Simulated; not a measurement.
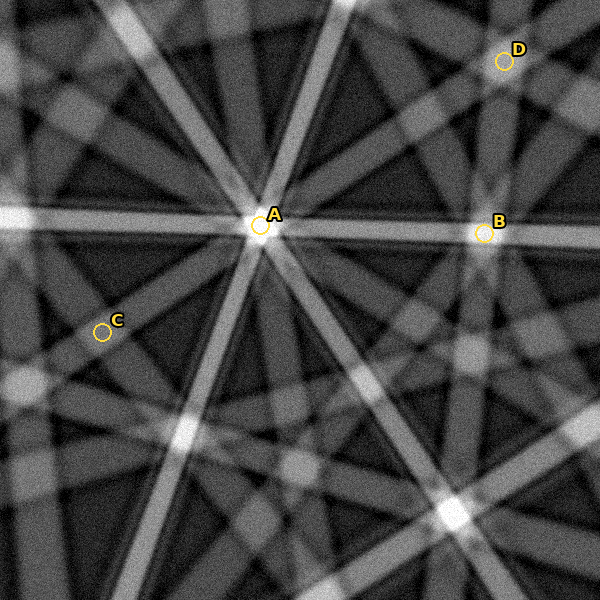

Simulated Kikuchi (electron backscatter) pattern at 15 kV: kinematic bands of width 2θ(Bragg) in gnomonic projection, seen from the camera side; the frame spans ±37° from its centre. Crystal: Au, space group Fm-3m (No. 225), a = 4.12 Å. Structure: the end point of a relaxation with DFT r2SCAN, scalar-relativistic, plane waves, PAW; the starting structure was generated, so it need not be a known form of this composition.

Pole A is [110] and pole B is [121].

Index the poles C and D.

C is [33-2], 25.2° from A and 52.5° from B. D is [111], 35.3° from A and 19.5° from B.

Which band joins A and B, and how wide is it?

It comes from the planes common to both zones. The strongest order is 1 -1 1 with d = 2.381 Å, so the band is 2θ = 2.4° wide (λ = 0.0994 Å). Other orders of the same planes (2 -2 2) lie on the same centre line with other widths.

The r2SCAN cell relaxation behind this took 3.4 min (wall time) on one thread (processor not recorded). The program was a development build.
